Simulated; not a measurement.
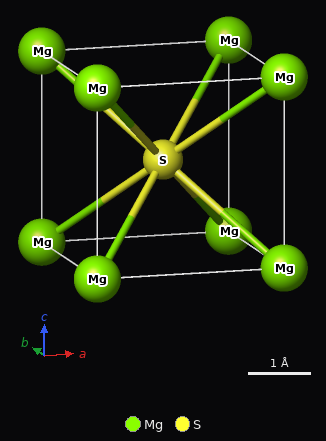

Lattice vibrations of solid MgS (a generated structure) at a fixed volume, at the zone centre. The picture is a ball-and-stick view of the cell of the calculation, seen slightly off an axis.

All numbers below come from DFT LDA, scalar-relativistic, plane waves, PAW.

Input file:
```yaml
crystal:
  lattice:
    - [3.1792, 0.0, 0.0]
    - [0.0, 3.1792, 0.0]
    - [0.0, 0.0, 3.1792]
  atoms:
    - { symbol: Mg, position: [0.0, 0.0, 0.0] }
    - { symbol: S, position: [0.5, 0.5, 0.5] }
basis:
  ecutwfc: 420
kpoints:
  mp_grid: { grid: [14, 14, 14] }
hamiltonian:
  xc: lda
scf:
  occupations: { method: fermi_dirac, width: 0.15 }
output:
  eigenvalues: true
phonons:
  method: dfpt
  eigenvectors: true
```

Command:
```bash
dft run input.yaml --threads 1 --pin off --max-ram 1228MiB --backend cpu --events-out ev --progress --plain --runs-dir out
```

The frequencies depend somewhat on the k-mesh and the smearing.

> Give the spectrum at this point.

The calculation's cell holds 2 atoms, so there are 3 optical modes, in 1 level. The optical modes span T₁u. No level is unstable.

```
level  symmetry  frequency (cm⁻¹)         activity
    1       T₁u                89  infrared-active
```

In this calculation the crystal has no gap, so free carriers would screen its infrared response.

The modes drawn as arrows (one member of each degenerate set):

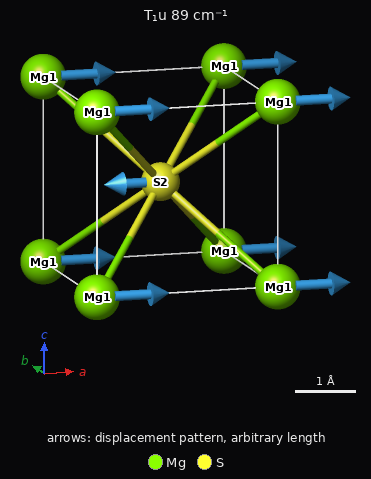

The LDA phonon run behind this took 47 s (wall time) on one thread of Arm Neoverse N1, with a peak memory of 0.52 GiB. The host was shared, and the program was a development build.
